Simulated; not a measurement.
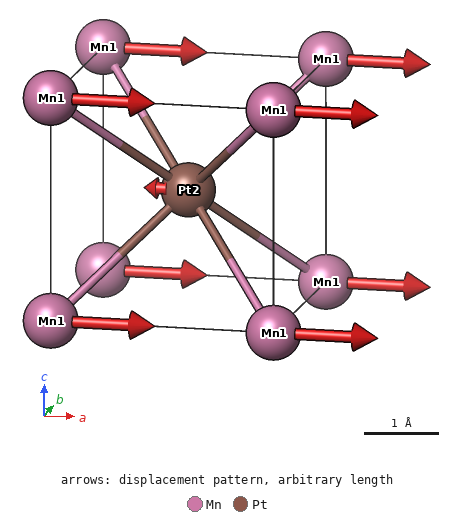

One vibrational mode of solid MnPt (a generated structure) at the zone centre. The red arrows give the relative displacements of the atoms. The picture is a ball-and-stick view of the cell of the calculation, seen slightly off an axis.

Computed with DFT PBE, scalar-relativistic, plane waves, PAW. (plane-wave cutoff 420 eV; k-point mesh 18 × 18 × 18; occupations gaussian; smearing width 0.2 eV; collinear spin)

The frequencies depend somewhat on the k-mesh and the smearing.

### Describe the mode and give its frequency.

This is the T₁u mode (triply degenerate; one member of the set is drawn) at 5.77 THz, the only optical level, infrared-active by symmetry. The Mn sublattice moves against the Pt sublattice, along a; the kinetic energy is shared as Mn 78 %, Pt 22 %. The crystal is a metal, so free carriers screen the infrared response.

The PBE phonon run behind this needed 9.9 min on one thread of Intel Xeon at 2.5 GHz (Skylake/Cascade Lake), with a peak memory of 1.5 GiB. The host was shared, and the program was a development build.
